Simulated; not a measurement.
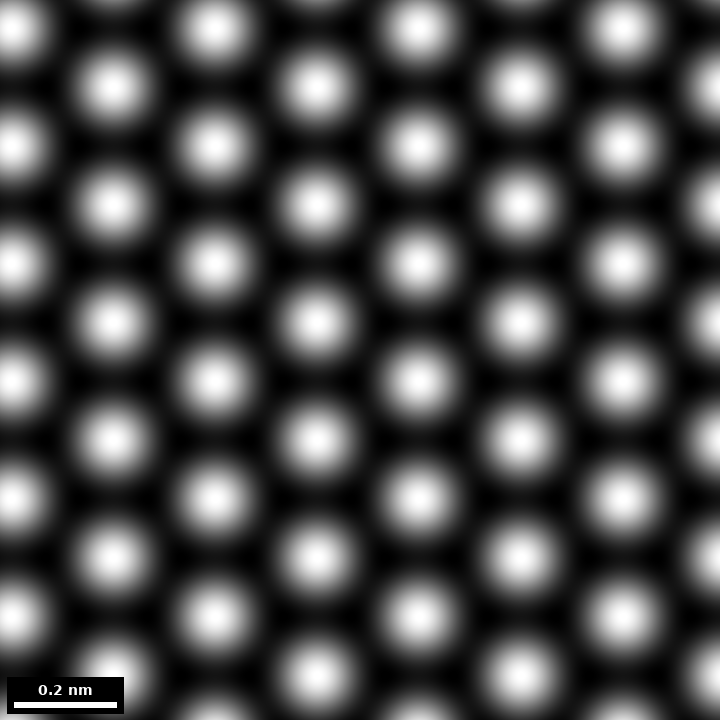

Dark-field STEM-like image of Co (P6/mmm, No. 191) along [001]. Simulated incoherent Z contrast: every atom adds Z^1.6 spread by a probe of 1.30 Å full width; channelling and multiple scattering are left out. The probe carries 15 % of its weight in a tail 2.5 times as wide. Atomic positions: the input geometry of a calculation; the starting structure was generated, so it need not be a known form of this composition.

Q: Interpret the image.

A: The columns repeat on a hexagonal net with a repeat of 2.29 Å (plane group p6mm). All columns are alike (Co). The shortest distance between visible columns is 2.29 Å in projection. Along the beam the structure repeats every 2.44 Å (by the cell; the image doesn't show it).

Timing: the calculation behind this (3 atoms in its input) needed 3 s of wall time on 2 threads (processor not recorded). The program was a development build.
